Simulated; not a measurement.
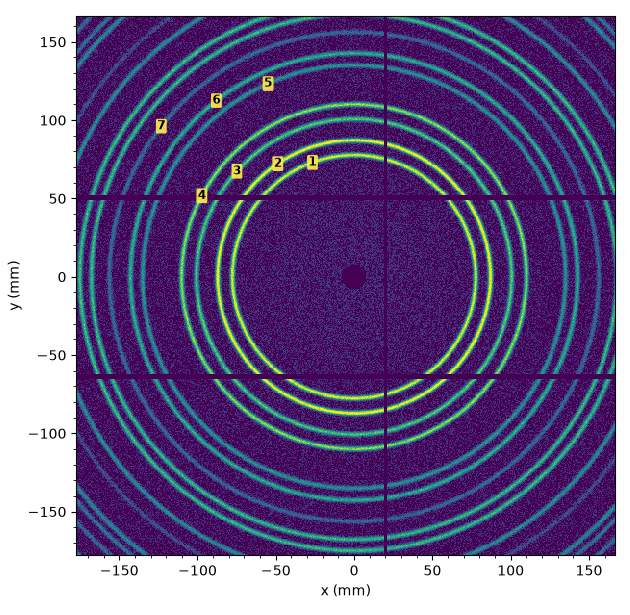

Simulated X-ray powder rings on a flat area detector normal to the beam: λ = 0.1665 Å, sample-to-detector distance 1170 mm, axes in mm from the beam centre, for a mixture of two phases. Kinematic intensities with B = 0.3 Å² for all atoms, without absorption; brightness goes as intensity to the power 0.5, clipped at the top, with counting noise. Reflections closer than the ring width show as one ring.

Phase I: Si (Pm-3m), a = 2.511 Å, b = 2.511 Å, c = 2.511 Å, α = 90.00°, β = 90.00°, γ = 90.00°; the end point of a relaxation with DFT, PBEsol, plane waves (420 eV) with PAW, scalar-relativistic; the starting structure was generated, so it need not be a known form of this composition.
Phase II: Si (Fm-3m), a = 3.882 Å, b = 3.882 Å, c = 3.882 Å, α = 90.00°, β = 90.00°, γ = 90.00°; the geometry relaxed with the program, DFT, RPBE, plane waves (420 eV) with PAW, scalar-relativistic; the starting structure was generated, so it need not be a known form of this composition.
Volume fractions 0.5 and 0.5.

Which rings come from which phase?

Answer.
```tsv
ring	radius	d (Å)	phase	hkl
1	77.7 mm	2.51	I	100
2	87.1 mm	2.24	II	111
3	100.7 mm	1.941	II	200
4	110.1 mm	1.775	I	110
5	135.1 mm	1.450	I	111
6	142.7 mm	1.372	II	220
7	156.2 mm	1.255	I	200
```

Wall times: PBEsol relaxation, 1.4 s; RPBE relaxation, 1.8 s. They ran on 2 threads (processor not recorded). The times give a sense of scale, and aren't a controlled comparison. The program was a development build.
